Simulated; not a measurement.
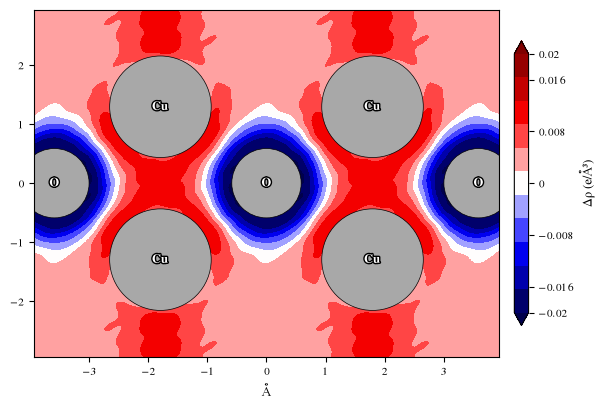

Cu$_{2}$O. Difference of the valence pseudo-densities of two functionals at the same geometry, on the (101̄) plane of the calculation cell: PBE less r2SCAN.

Both computed with an electronic-structure code (plane waves, PAW), on the same k-point mesh. Grey discs cover the atomic cores.

What does the difference map show?

Answer. Against r2SCAN, PBE gives less density around O (−0.017 e/Å³ on average at 0.7 Å from the nucleus), more density around Cu (+0.008 e/Å³ on average at 1.0 Å from the nucleus), more density in the space between the atoms (+0.003 e/Å³ on average) and a change of +0.006 e/Å³ at the midpoint of Cu–O.

Run times: of two timed runs behind this, the shorter needed 3.2 s of wall time and the longer 5.7 s, on 4 threads of Intel Xeon at 2.5 GHz (Skylake/Cascade Lake). Shared hosts; development build.
